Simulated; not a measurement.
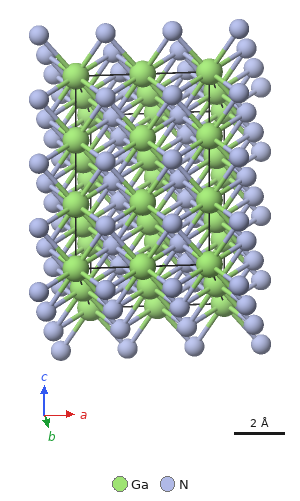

Starting frame of a dynamics run of a 24-atom cell of GaN (built on the CsCl type). The picture is a ball-and-stick view of the simulation cell, seen from a free direction. Bonds to atoms that aren't drawn are left out.

These are results of an electronic-structure code, DFT, PBEsol, plane waves, PAW, not measurements.

Input file:
```yaml
crystal:
  lattice:
    - [5.3911095913, 0.0, 0.0]
    - [0.0, 5.3911095913, 0.0]
    - [0.0, 0.0, 8.086664387]
  atoms:
    - { symbol: Ga, position: [0.0, 0.0, 0.0] }
    - { symbol: "N", position: [0.25, 0.25, 0.1666666667] }
    - { symbol: Ga, position: [0.0, 0.0, 0.3333333333] }
    - { symbol: "N", position: [0.25, 0.25, 0.5] }
    - { symbol: Ga, position: [0.0, 0.0, 0.6666666667] }
    - { symbol: "N", position: [0.25, 0.25, 0.8333333333] }
    - { symbol: Ga, position: [0.0, 0.5, 0.0] }
    - { symbol: "N", position: [0.25, 0.75, 0.1666666667] }
    - { symbol: Ga, position: [0.0, 0.5, 0.3333333333] }
    - { symbol: "N", position: [0.25, 0.75, 0.5] }
    - { symbol: Ga, position: [0.0, 0.5, 0.6666666667] }
    - { symbol: "N", position: [0.25, 0.75, 0.8333333333] }
    - { symbol: Ga, position: [0.5, 0.0, 0.0] }
    - { symbol: "N", position: [0.75, 0.25, 0.1666666667] }
    - { symbol: Ga, position: [0.5, 0.0, 0.3333333333] }
    - { symbol: "N", position: [0.75, 0.25, 0.5] }
    - { symbol: Ga, position: [0.5, 0.0, 0.6666666667] }
    - { symbol: "N", position: [0.75, 0.25, 0.8333333333] }
    - { symbol: Ga, position: [0.5, 0.5, 0.0] }
    - { symbol: "N", position: [0.75, 0.75, 0.1666666667] }
    - { symbol: Ga, position: [0.5, 0.5, 0.3333333333] }
    - { symbol: "N", position: [0.75, 0.75, 0.5] }
    - { symbol: Ga, position: [0.5, 0.5, 0.6666666667] }
    - { symbol: "N", position: [0.75, 0.75, 0.8333333333] }
kpoints:
  mp_grid: { grid: [2, 2, 2] }
hamiltonian:
  xc: pbesol
scf:
  occupations: { method: fermi_dirac, width: 0.02 }
md:
  ensemble: nvt_langevin
  temperature: 100
  timestep: 3.0
  n_steps: 30
  initial_velocities: maxwell_boltzmann
  seed: 7332
```

Command:
```bash
dft run input.yaml --threads 4 --pin off --max-ram 3686MiB --backend cpu --events-out ev --progress --plain --runs-dir out
```

Predict how the run goes.

Over the second half the temperature averages 1512 K (spread ±341 K). That is above the set 100 K, because the structure releases potential energy faster than the thermostat removes it. The potential energy in the second half lies on average 401 meV per atom below the first frame. In the second half of the run the atoms are, in the root-mean-square, this far from where they began (common drift taken out): N 0.87 Å, Ga 0.12 Å. The potential energy sinks well below that of the force-free first frame, so the starting arrangement isn't stable at these settings: the atoms shift into a lower-energy one. With so coarse a k-point mesh for this cell that can be an artefact of the sampling.

Along the run (each row but the first and the last is the mean over the interval that it begins):

| time (fs) | potential energy (meV/atom) | T (K) |
| --- | --- | --- |
| 0.0 | 0.0 | 96 |
| 9.0 | -5.6 | 156 |
| 18.0 | -78.5 | 700 |
| 27.0 | -311.8 | 2224 |
| 36.0 | -427.4 | 2655 |
| 45.0 | -368.3 | 1864 |
| 54.0 | -421.5 | 1906 |
| 63.0 | -368.4 | 1189 |
| 72.0 | -371.0 | 1118 |
| 81.0 | -453.5 | 1506 |
| 90.0 | -466.1 | 1453 |

The paths of the atoms:

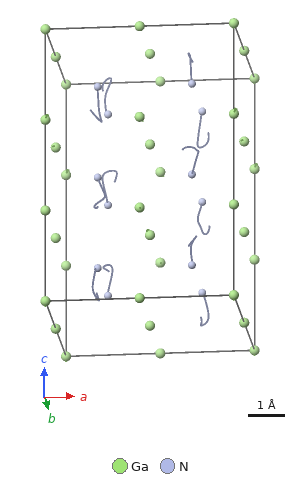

Limits of the set-up: the k-point mesh may be coarse for a cell with partly filled bands.

The PBEsol dynamics run behind this (24 atoms in its input) took 4.1 min (wall time) on 4 threads of Arm Neoverse N1, with a peak memory of 1.1 GiB. The host was shared, and the program was a development build.
